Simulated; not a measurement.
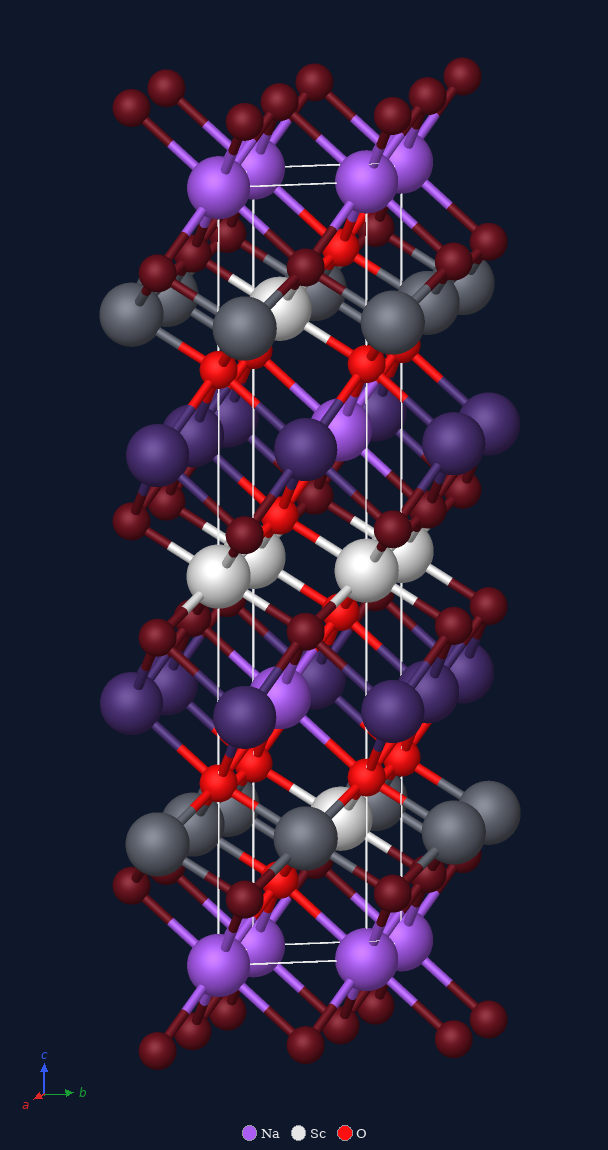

We look at a ball-and-stick model of the crystal slightly off an axis. One conventional unit cell is outlined, and atoms on its boundary appear in each equivalent place. The bonded neighbours beyond the faces are included, in fainter colours.

NaScO₂, α-NaFeO₂ type, space group R-3m (No. 166), a = 3.195 Å, b = 3.195 Å, c = 16.187 Å, α = 90.00°, β = 90.00°, γ = 120.00°. Provenance: a structure type filled with these elements by a generator (whether the compound takes this form wasn't checked). The cell was then strained or its atoms displaced on purpose. The program was used for an electronic-structure calculation on it.

This one geometry was computed with an electronic-structure code (DFT, plane waves, PAW) at three levels of theory: PBE, HSE06 and r2SCAN. It was relaxed with r2SCAN and then strained.

Which level gives the highest pressure at this volume, and what does that say about its equilibrium volume?

Highest: PBE (0.3 GPa), which points to the largest equilibrium volume. Lowest, with the smallest volume: HSE06 (-3.3 GPa) and r2SCAN (-3.1 GPa). Levels within 0.5 GPa of each other can't be told apart.

How does the band gap change with the level of theory?

PBE: a gap of 4.08 eV, indirect; r2SCAN: a gap of 4.60 eV, indirect; HSE06: a gap of 5.84 eV, indirect.

Collect the results in a table.

| level | cutoff (eV) | k-mesh of the run's cell | gap (eV) | pressure (GPa) |
| --- | --- | --- | --- | --- |
| PBE | 420 | 10×10×10 | 4.08 | 0.3 |
| HSE06 | 420 | 6×6×6 | 5.84 | -3.3 |
| r2SCAN | 500 | 10×10×10 | 4.60 | -3.1 |

Gaps are taken on the k-mesh, the band path or extra points of each run.

Wall time of the runs with 4 atoms in the input: PBE single point, 2.2 s; r2SCAN single point, 4.8 s; HSE06 single point, 70 s. They ran on 4 threads (processor not recorded). The times give a sense of scale, and aren't a controlled comparison. The program was a development build.
